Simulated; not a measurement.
# Single-point calculation of Mg₂Ge (part 2 of 2)

Continued. System: Mg₂Ge (Fm-3m, 3 atoms in the cell). Method: DFT, HSE06, plane waves, PAW, no spin polarisation; cutoff 420 eV, 6×6×6 k-mesh, Fermi–Dirac smearing of 0.02 eV. The structure was built on a prototype by a generator. The geometry comes from this level: r2SCAN (a point of a series of strains). It belongs to a series of runs on one base structure; here: hydrostatic strain -3.0%.

Geometry of the input (Å; fractional positions):
```
0.0000  3.0876  3.0876
3.0876  0.0000  3.0876
3.0876  3.0876  0.0000
Ge 0.0000  0.0000  0.0000
Mg 0.2500  0.2500  0.2500
Mg 0.7500  0.7500  0.7500
```

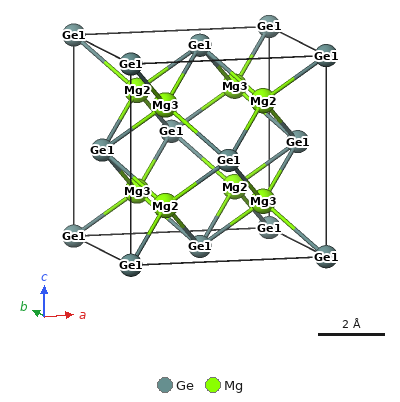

Figure 1. The input geometry (ball-and-stick view of the cell 4 times as large as that of the calculation, set on its symmetry axes, seen slightly off an axis; atoms are numbered from 1 in the order of the input). An atom can appear more than once, as a periodic image.

**Output, continued**
```
SCF iter   1: F=—  HF=-8144.845372 eV  |F-HF|=—  |Δ(HF+E_count)|=         —  Δρ=8.21e-3  dr2=1.77e-2  ethr=3.34e-5  ⟨swp⟩=4.3  Hψ=1851  notcnv=0
preconditioner: auto → none  [insulator: Δε(μ)=0.431 eV  Ē_g=8.978 eV  σ=0.020 eV  W_gap=1.00  n_scr=14 (ndim 8)  ℏωp=13.7 eV  f_vac=0.021  D(μ)=0.00/eV (n_scr^D=0)]
SCF iter   2: F=—  HF=-8144.831578 eV  |F-HF|=—  |Δ(HF+E_count)|=   1.38e-2  Δρ=2.07e-3  dr2=1.43e-3  ethr=3.34e-5  ⟨swp⟩=3.9  Hψ=970  notcnv=0
SCF iter   3: F=—  HF=-8144.837158 eV  |F-HF|=—  |Δ(HF+E_count)|=   5.58e-3  Δρ=1.72e-3  dr2=5.27e-4  ethr=2.87e-6  ⟨swp⟩=4.2  Hψ=1040  notcnv=0
SCF iter   4: F=—  HF=-8144.837044 eV  |F-HF|=—  |Δ(HF+E_count)|=   1.14e-4  Δρ=6.31e-4  dr2=9.28e-5  ethr=1.49e-6  ⟨swp⟩=3.0  Hψ=698  notcnv=0
SCF iter   5: F=—  HF=-8144.837046 eV  |F-HF|=—  |Δ(HF+E_count)|=   1.78e-6  Δρ=4.76e-5  dr2=9.48e-6  ethr=2.15e-7  ⟨swp⟩=2.0  Hψ=608  notcnv=0
SCF iter   6: F=-8144.837131 eV  HF=-8144.837136 eV  |F-HF|=4.90e-6  |Δ(HF+E_count)|=   9.04e-5  Δρ=7.70e-5  dr2=4.23e-6  ethr=3.14e-9  ⟨swp⟩=4.9  Hψ=1207  notcnv=0
SCF 2 stopped early in 6 iterations: F = -8144.837131 eV  dr2 = 4.23e-6
  greatest PAW one-centre occupation: 1.000 electrons in one spin orbital (limit 2), on the Mg atom at site 1 (counted from 0), in its partial waves of l = 0
hybrid outer 1: dexx = +6.567e-3 eV, tail = 7.41e-5 eV
Exchange kernel: α = 0.2500, screened, ω = 0.2079 Å⁻¹, Wigner–Seitz truncation, v(0) = 1046.8578 eV·Å³, q-mesh 6×6×6, nearest image of the exchange supercell L = 26.20 Å, pair-density grid 18×18×18, without the augmentation charges, whose exchange is taken in its separable form by FFT convolution over the k-point mesh (sized by the pseudopotential files, 24×24×24 at the most), smooth part of the exact exchange by density-matrix convolution in up to 4.05 GiB of GPU memory as planned if the GPU has room (build and FFT work areas not counted)
Frozen-core exchange: fock
SCF iter   1: F=—  HF=-8144.837176 eV  |F-HF|=—  |Δ(HF+E_count)|=         —  Δρ=6.57e-5  dr2=2.06e-6  ethr=1.09e-6  ⟨swp⟩=2.6  Hψ=682  notcnv=0
preconditioner: auto → none  [insulator: Δε(μ)=0.439 eV  Ē_g=8.972 eV  σ=0.020 eV  W_gap=1.00  n_scr=14 (ndim 8)  ℏωp=13.7 eV  f_vac=0.022  D(μ)=0.00/eV (n_scr^D=0)]
SCF iter   2: F=—  HF=-8144.837175 eV  |F-HF|=—  |Δ(HF+E_count)|=   6.33e-7  Δρ=1.07e-5  dr2=8.37e-8  ethr=5.88e-9  ⟨swp⟩=4.0  Hψ=946  notcnv=0
SCF iter   3: F=—  HF=-8144.837175 eV  |F-HF|=—  |Δ(HF+E_count)|=   4.05e-7  Δρ=6.74e-6  dr2=2.18e-8  ethr=6.08e-11  ⟨swp⟩=4.4  Hψ=1205  notcnv=0  defer=1
SCF iter   4: F=-8144.837175 eV  HF=-8144.837175 eV  |F-HF|=6.04e-10  |Δ(HF+E_count)|=   4.61e-9  Δρ=1.87e-6  dr2=1.80e-9  ethr=5.28e-11  ⟨swp⟩=3.0  Hψ=715  notcnv=0
SCF 3 converged in 4 iterations: F = -8144.837175 eV  dr2 = 1.80e-9
  Residual-converged pass: ⟨swp⟩=2.8  Hψ=641  notcnv=0  max |occ|·‖R‖ = 2.4e-6 eV (tolerance 2.4e-6 eV)  dr2=1.76e-9  dr2_onsite=3.43e-10  max |Δocc| = 4.0e-15
hybrid outer 2: dexx = +4.022e-7 eV, tail = 3.30e-8 eV, Δε = 9.04e-3 eV (about 3.97e-4 eV left of the loop's levels)
NSCF: frozen V_eff on 7 k-points
hybrid SCF converged: 2 outer / 10 inner (+10 warm-up), last move |dexx| = 4.02e-7 eV, tail = 3.30e-8 eV
Stability not checked: this state was not tested for a lower state beside it, because the functional holds exact exchange (a hybrid, or Hartree-Fock), whose exchange loop this test does not read (fock_operator; see scf.lower_state_search)
Free energy (F): -8144.837175 eV
Frozen-core exchange: fock
Harris-Foulkes:  -8144.837175 eV  (|F-HF|=6.04e-10)
Internal energy: -8144.837175 eV  (E = F + TS)
E sigma→0 (E₀):  -8144.837175 eV
Entropy (-TS):   -0.000000 eV (-0.000 meV/atom)
Fermi energy:    7.815211 eV
--- Per-component energies (eV) ---
  E_band       = -922.011452
  E_kinetic    = 265.804683
  E_local      = -5592.212479  (includes V_loc(G=0)·N_el)
  E_nonlocal   = 609.434861
  E_hartree    = 2208.131303
  E_xc         = -110.131199
  E_vxc        = -114.787769  (∫ρ·V_xc dr)
  E_exx        = -157.189157  (= α·E_x^exact, valence–valence)
  E_paw        = -2473.679443  (= ΣΔE_a)
  E_vpaw       = -192.137855  (= ΣTr[D̂ρ^β])
  E_aug_tail   = 0.000276  (compensation charges beyond the density's cutoff)
  E_ewald      = -2894.560886
  E_core_change = -0.435136  (= ΣΔE_core)
  E_smearing   = -0.000000  (= −TS)
  E_closure    = 0.000002  (closes the sum)
  Σ components = -8144.837175   (vs F -8144.837175, Δ=0.00e0)
--- Forces (eV/Å), atoms counted from 1 ---
  atom   1  Ge     0.00000000     0.00000000     0.00000000
  atom   2  Mg     0.00000000     0.00000000     0.00000000
  atom   3  Mg     0.00000000    -0.00000000     0.00000000
  max |Σ_I F_I| component: 1.11e-16 eV/Å
--- Stress (GPa, compression-positive) ---
        6.543839      -0.000000       0.000000
       -0.000000       6.543839      -0.000000
        0.000000       0.000000       6.543839
  P = ⅓ Tr σ = 6.5438 GPa (65.438 kbar)
--- Band table (eV; the first three rows and the last of 16) ---
  k-point 0: bands = ["-73.5584", "-73.5534", "-38.4557", "-38.4557", "-38.4557", "-38.4361", "-38.4361", "-38.4361", "-19.0797", "-19.0797", "-19.0797", "-19.0623", "-19.0623", "-3.7220", "7.5961", "7.5961", "7.5961", "9.9385", "11.2469", "11.2469", "11.2469"]
  k-point 1: bands = ["-73.5581", "-73.5537", "-38.4547", "-38.4544", "-38.4544", "-38.4378", "-38.4375", "-38.4375", "-19.0797", "-19.0793", "-19.0793", "-19.0622", "-19.0622", "-3.4336", "5.5251", "7.3138", "7.3138", "10.3122", "11.7018", "11.7018", "12.5546"]
  k-point 2: bands = ["-73.5571", "-73.5546", "-38.4518", "-38.4510", "-38.4510", "-38.4420", "-38.4412", "-38.4412", "-19.0798", "-19.0786", "-19.0786", "-19.0620", "-19.0620", "-2.6764", "3.0476", "6.9099", "6.9099", "9.8665", "11.3874", "11.3874", "13.7104"]
  k-point 15: bands = ["-73.5563", "-73.5554", "-38.4616", "-38.4599", "-38.4528", "-38.4403", "-38.4335", "-38.4324", "-19.0805", "-19.0780", "-19.0768", "-19.0628", "-19.0611", "-1.4559", "2.7786", "4.0692", "4.5632", "9.8525", "10.8009", "13.7547", "14.3575"]
```

**File bands.tsv**
```
# k_distance	band_0	band_1	band_2	band_3	band_4	band_5	band_6	band_7	band_8	band_9	band_10	band_11	band_12	band_13	band_14	band_15	band_16	band_17	band_18	band_19	band_20
# fermi_ev = 7.815212
# lock_threshold_ev = 1e-6
# [0, 0, 0] at k_distance = 0.000000
# [0.5, 0, 0.5] at k_distance = 1.017484
# [0.625, 0.25, 0.625] at k_distance = 1.377219
# [0.375, 0.375, 0.75] at k_distance = 2.000299
# [0.5, 0.5, 0.5] at k_distance = 2.623378
# [0.5, 0.25, 0.75] at k_distance = 3.342848
# [0, 0.5, 0.5] at k_distance = 4.480430
# levels_relative_to = fermi_ev
# free_energy_ev = -8144.837175
# largest_residual_norms_ev = 8.721e-5 1.214e-4 1.538e-4 1.261e-4 1.149e-4 1.209e-4 1.313e-4 1.247e-4 2.688e-4 1.939e-4 2.334e-4 2.001e-4 2.533e-4 1.591e-4 5.757e-4 4.005e-4 1.317e-3 4.897e-4 7.047e-4 1.067e-3 9.567e-4
0.000000	-81.373619	-81.368637	-46.270871	-46.270871	-46.270871	-46.251360	-46.251360	-46.251360	-26.894889	-26.894889	-26.894889	-26.877510	-26.877510	-11.537166	-0.219092	-0.219092	-0.219092	2.123250	3.431648	3.431648	3.431648
1.017484	-81.371907	-81.370174	-46.277632	-46.274294	-46.274294	-46.249229	-46.249229	-46.247030	-26.896987	-26.892011	-26.892011	-26.878449	-26.875858	-9.307455	-5.502763	-2.590392	-2.590392	0.219092	1.060428	9.271710	9.271710
1.377219	-81.371407	-81.370684	-46.276662	-46.271231	-46.270920	-46.252718	-46.252379	-46.247667	-26.895707	-26.892958	-26.892425	-26.877917	-26.876348	-9.332812	-4.978193	-4.324766	-2.187580	1.016762	3.824906	7.025750	7.290377
2.000299	-81.371407	-81.370684	-46.276662	-46.271231	-46.270920	-46.252718	-46.252379	-46.247667	-26.895707	-26.892958	-26.892425	-26.877917	-26.876348	-9.332812	-4.978193	-4.324766	-2.187580	1.016762	3.824906	7.025750	7.290377
2.623378	-81.371090	-81.371046	-46.262771	-46.262050	-46.261600	-46.261600	-46.261210	-46.261210	-26.895051	-26.893530	-26.893530	-26.877106	-26.877106	-9.918471	-5.949235	-1.061665	-1.061665	1.869017	3.238418	3.238418	5.591587
3.342848	-81.371044	-81.371044	-46.276181	-46.275744	-46.261747	-46.261747	-46.248275	-46.247984	-26.894496	-26.894496	-26.892007	-26.877798	-26.876464	-9.258695	-4.474985	-4.474985	-3.413282	3.159422	4.579581	4.667710	4.667710
4.480430	-81.371907	-81.370174	-46.277632	-46.274294	-46.274294	-46.249229	-46.249229	-46.247030	-26.896987	-26.892011	-26.892011	-26.878449	-26.875858	-9.307455	-5.502763	-2.590392	-2.590392	0.219092	1.060428	9.271710	9.271710
```

**File v_z.tsv**
```
# z_ang	v_es[eV]	v_tot[eV]
# format = dft-planar-average/11
# xc	hse06
# density_cutoff_ev	1680
# datasets	Ge=:simpson_from_first_knot:soft:fock:shift=0	Mg=:simpson_from_first_knot:soft:fock:shift=0
# lattice	0.000000000	3.087608200	3.087608200
# lattice	3.087608200	0.000000000	3.087608200
# lattice	3.087608200	3.087608200	0.000000000
# sites	3
# site	32	0.000000000	0.000000000	0.000000000
# site	12	1.543804100	1.543804100	1.543804100
# site	12	4.631412301	4.631412301	4.631412301
0.000000	1.068044e0	-7.429022e0
0.145551	1.090194e0	-7.419773e0
0.291102	1.091528e0	-7.421003e0
0.436654	9.727605e-1	-7.500583e0
0.582205	7.450057e-1	-7.633009e0
0.727756	5.582029e-1	-7.666662e0
0.873307	6.106625e-1	-7.445740e0
1.018859	1.002330e0	-6.859065e0
1.164410	1.690435e0	-5.930916e0
1.309961	2.621585e0	-4.737045e0
1.455512	3.764733e0	-3.301222e0
1.601064	4.977143e0	-1.795692e0
1.746615	6.048377e0	-4.501193e-1
1.892166	6.812650e0	5.500842e-1
2.037717	7.220343e0	1.045712e0
2.183269	7.338514e0	1.153884e0
2.328820	7.220343e0	1.045712e0
2.474371	6.812650e0	5.500842e-1
2.619922	6.048377e0	-4.501193e-1
2.765474	4.977143e0	-1.795692e0
2.911025	3.764733e0	-3.301222e0
3.056576	2.621585e0	-4.737045e0
3.202127	1.690435e0	-5.930916e0
3.347679	1.002330e0	-6.859065e0
3.493230	6.106625e-1	-7.445740e0
3.638781	5.582029e-1	-7.666662e0
3.784332	7.450057e-1	-7.633009e0
3.929884	9.727605e-1	-7.500583e0
4.075435	1.091528e0	-7.421003e0
4.220986	1.090194e0	-7.419773e0
```

**Key numbers**

| quantity | value |
| --- | --- |
| outcome | converged |
| space group (tolerance 0.01 Å) | Fm-3m (225) |
| electrons treated | 34 |
| free energy | −8144.8372 eV |
| Fermi energy | 7.815 eV |
| band gap | 0.44 eV |
| pressure | 6.54 GPa |
| largest force (length of the vector) | under 0.001 eV/Å |
| hardware | 1 × NVIDIA H100 80GB HBM3, 2 threads of AMD EPYC (Zen 3), 144 GiB of memory available, shared host |
| wall time | 23 s (CPU time 35 s) |
| peak memory | 2.5 GiB |

**Notes**

The program warns: the exchange loop's threshold is looser than advised for the stress; the SCF threshold is looser than advised for the printed stress. The cell is under a pressure of 6.5 GPa at this level, so it is not at its volume of zero pressure.
